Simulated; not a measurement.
Si24O48H: several calculations on one system

## 1. Relaxation

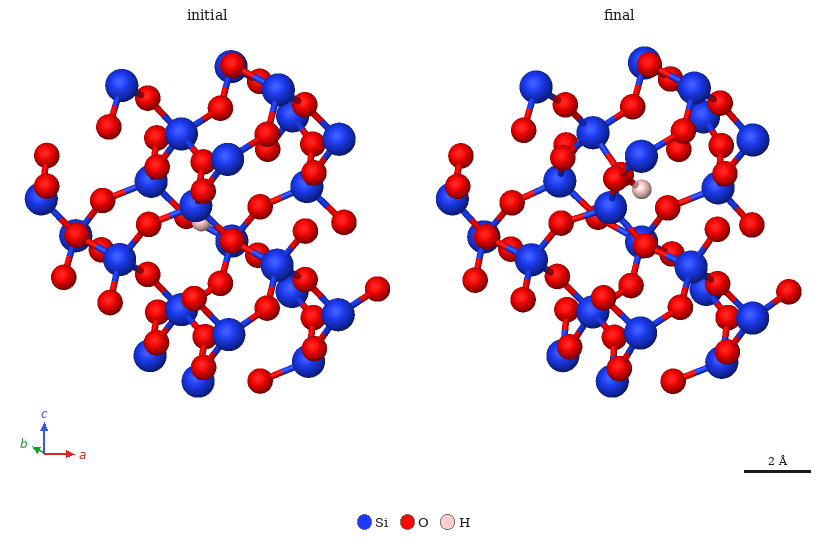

The structure of a defect cell of composition Si24O48H (cell charge +1) before (left) and after (right) a relaxation, at one scale.

The picture is a ball-and-stick view of the atoms within 5.8 Å of the atom that moves most (axes of the cell of the calculation, reduced to other axes (origin shifted)), seen slightly off an axis. Lengths and directions refer to the drawn axes.

Computed with DFT, PBEsol, PAW, plane waves. Set-up: plane-wave cutoff 420 eV; k-point mesh 1 × 1 × 1; mesh shifted by (0.25, 0.25, 0.25); no spin polarisation; atoms relaxed in a fixed cell; force threshold 0.03 eV/Å; at most 80 steps.

> Summarise the run.

The largest move is that of the H atom, 1.31 Å along [3 1 3]. By element the largest moves are H 1.31 Å, O 0.76 Å, Si 0.26 Å. The cell doesn't change. Near-neighbour distances that change, for instance: H–O 2.365 → 1.052 Å, O–Si 1.596 → 1.738 Å, O–Si 1.581 → 1.667 Å, O–Si 1.555 → 1.621 Å. New near contacts form: H–O (2.37 → 1.05 Å). Among the angles between lasting bonds that change: Si–O–Si 140.3° → 166.5°, Si–O–Si 145.2° → 133.0°, Si–O–Si 142.7° → 153.7°. After 15 geometry steps the energy has fallen by 4.994 eV per cell of the calculation. Largest force component: 2.9 eV/Å at the start, 0.023 eV/Å at the end.

Limits of the set-up: the cell is charged, on a uniform background, and energies carry no finite-size correction.

## 2. Relaxation

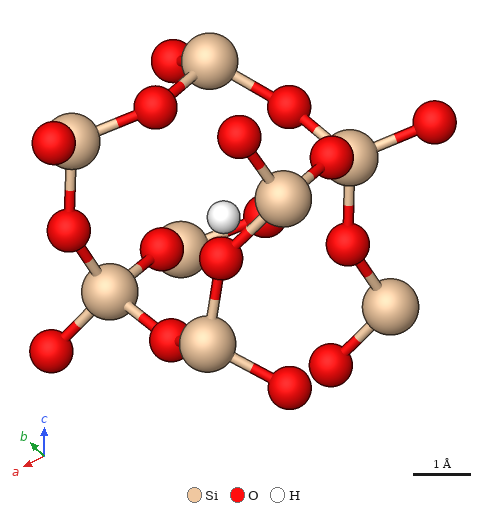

A defect cell of composition Si₂₄O₄₈H (cell charge −1), before the relaxation. Style: ball-and-stick. Shown: the atoms within 4.2 Å of the atom that moves most (axes of the cell of the calculation (origin shifted)), from a free direction.

These are results of DFT, PBEsol, PAW, plane waves, not measurements.

(plane-wave cutoff 420 eV; k-point mesh 1 × 1 × 1; mesh shifted by (0.25, 0.25, 0.25); no spin polarisation; atoms relaxed in a fixed cell; force threshold 0.03 eV/Å; at most 80 steps)

```
CELL_PARAMETERS angstrom
9.90164 0.00000 0.00000
-4.95082 8.57507 0.00000
0.00000 0.00000 10.88588
ATOMIC_POSITIONS crystal
Si 0.23077 0.99711 0.16845
Si 0.23466 0.99575 0.66894
Si 0.23476 0.50048 0.16940
Si 0.23764 0.49923 0.66731
Si 0.73544 0.99695 0.17000
Si 0.73370 0.00315 0.66789
Si 0.73441 0.49774 0.16607
Si 0.73443 0.50163 0.66718
Si 0.99724 0.23451 0.33413
Si 0.00049 0.23709 0.83539
Si 0.00187 0.73829 0.33547
Si 0.99997 0.73400 0.83635
Si 0.50027 0.23469 0.33088
Si 0.50098 0.23787 0.83230
Si 0.50325 0.73843 0.33217
Si 0.49836 0.73661 0.83478
Si 0.26071 0.26151 0.99953
Si 0.26612 0.26835 0.49955
Si 0.26904 0.76906 0.99906
Si 0.26343 0.76384 0.50158
Si 0.76591 0.26520 0.99981
Si 0.76001 0.26072 0.49937
Si 0.76396 0.76199 0.00298
Si 0.77043 0.77150 0.50079
O 0.20570 0.12993 0.10576
O 0.20784 0.13295 0.60556
O 0.20264 0.62945 0.10978
O 0.20427 0.63363 0.60540
O 0.70498 0.13075 0.10590
O 0.70465 0.13076 0.60655
O 0.70598 0.63437 0.10431
O 0.70433 0.63535 0.60662
O 0.36483 0.07470 0.27276
O 0.36813 0.07347 0.77174
O 0.36706 0.57366 0.27193
O 0.36829 0.57420 0.77224
O 0.86808 0.07733 0.27282
O 0.86489 0.07254 0.77476
O 0.87013 0.57333 0.27673
O 0.86757 0.57273 0.77353
O 0.42634 0.29314 0.43909
O 0.42254 0.29070 0.94168
O 0.42797 0.79334 0.43871
O 0.42851 0.79553 0.94067
O 0.92434 0.29233 0.44124
O 0.92710 0.29357 0.94270
O 0.92817 0.79433 0.43840
O 0.92829 0.79312 0.94169
O 0.13620 0.21118 0.39496
O 0.12924 0.20749 0.89109
O 0.13171 0.70703 0.39419
O 0.13081 0.70390 0.89205
O 0.63301 0.20575 0.39128
O 0.63154 0.20258 0.89433
O 0.63121 0.70655 0.39330
O 0.62998 0.70008 0.89243
O 0.07215 0.36185 0.22908
O 0.07227 0.36755 0.72601
O 0.07063 0.86832 0.22499
O 0.07510 0.86684 0.72715
O 0.57257 0.36557 0.22662
O 0.57356 0.36466 0.72604
O 0.57194 0.86582 0.22454
O 0.57447 0.86665 0.72790
O 0.29324 0.42555 0.05680
O 0.29137 0.42486 0.55932
O 0.29302 0.92550 0.05828
O 0.28893 0.92594 0.55838
O 0.79643 0.42865 0.06041
O 0.79477 0.42920 0.55869
O 0.79563 0.92556 0.05952
O 0.79087 0.92776 0.55699
H 0.49800 0.67297 0.58118
```

Predict the outcome.

The energy falls by 3.712 eV per cell of the calculation in 12 geometry steps. The largest force component goes from 3 to 0.025 eV/Å. The largest move is that of H73, 0.58 Å along [−3 −1 1]. By element the largest moves are H 0.58 Å, Si 0.40 Å, O 0.33 Å. The cell doesn't change. Among the contacts that change: Si4–H73 2.460 → 1.535 Å, Si4–O58 1.629 → 1.759 Å, Si4–O36 1.603 → 1.707 Å, Si4–O66 1.612 → 1.675 Å. New near contacts form: Si4–H73 (2.46 → 1.54 Å). Among the angles between lasting bonds that change: O36–Si4–O58 110.3° → 88.7°, O36–Si4–O66 110.9° → 130.5°, O58–Si4–O66 110.5° → 91.9°.

History of the run:

```
step  E − E(0), meV/atom  largest force component, eV/Å
   0                0.00                         3.0064
   1              -15.74                         2.3243
   2              -34.85                         2.0730
   3              -40.68                         1.0235
   4              -43.14                         1.7353
   5              -45.72                         1.3171
   6              -46.77                         1.2222
   7              -49.83                         0.4488
   8              -50.44                         0.2031
   9              -50.49                         0.2628
  10              -50.81                         0.0643
  11              -50.84                         0.0343
  12              -50.85                         0.0249
```

After the run, drawn alike:

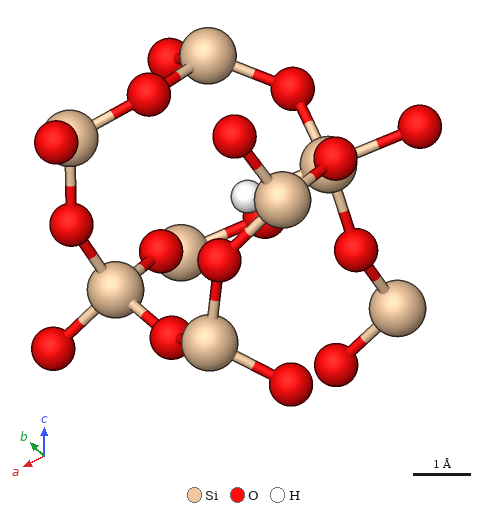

Limits of the set-up: the cell is charged, on a uniform background, and energies carry no finite-size correction.

## 3. Defect

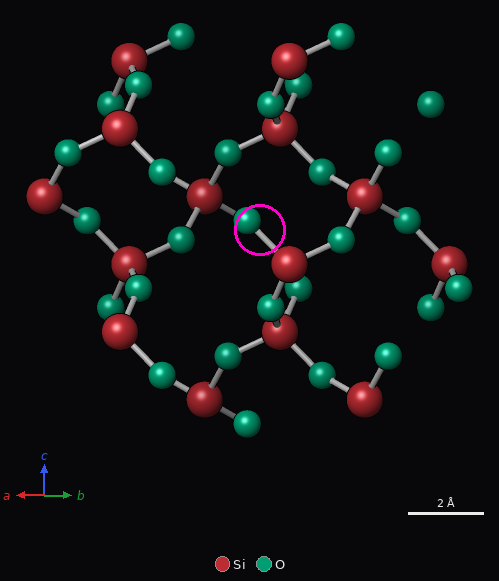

Perfect SiO₂. A ball-and-stick model of the atoms within 6.0 Å of one point, in a slice 5.0 Å thick across the line of sight, seen along [110].

Computed with DFT, PBEsol, PAW, plane waves. Settings: plane-wave cutoff 420 eV; k-point mesh 1 × 1 × 1; mesh shifted by (0.25, 0.25, 0.25); no spin polarisation. Fermi-Dirac smearing of 0.01 eV. A uniform background neutralises the charged cell. The axes drawn are those of the host's conventional cell.

An extra hydrogen atom is put between the host's atoms (an interstitial) at the ringed place, in charge state −1. The supercell has 72 sites, and the atoms are relaxed at the host's cell.

**How do the neighbours respond?**

The H atom starts at a place that has, in the undisturbed host, about 7 O at 2.28 to 2.74 Å, 2 Si at 2.47 to 2.48 Å around it and ends with 1 Si at 1.54 Å. Of the host's atoms, a silicon atom moves furthest from its site, by 0.42 Å. The H atom itself moves about 0.59 Å from where it was put, the exact value depending on how a shift of the host is counted.

The relaxed defect, seen from the same direction:

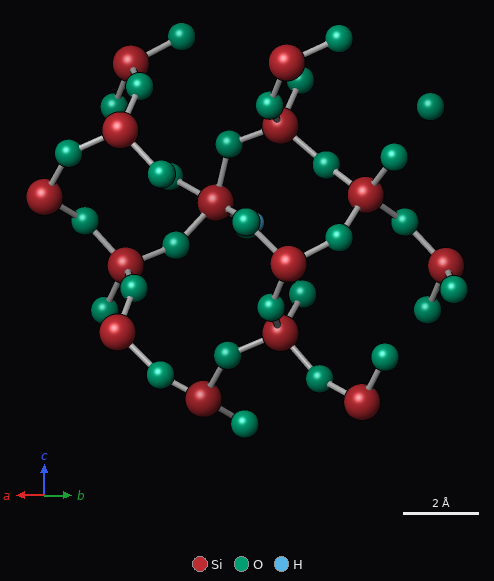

Limits of the set-up: the cell is charged, on a uniform background, and energies carry no finite-size correction.

Time and hardware: of two timed runs behind this (inputs of 73 atoms), the shorter took 17 s of wall time and the longer 20 s, on one NVIDIA GB300 GPU, with 8 threads of Arm Neoverse V2. Among them: PBEsol relaxation, 17 s. The machines were shared, so the times are rough. The program was a development build.
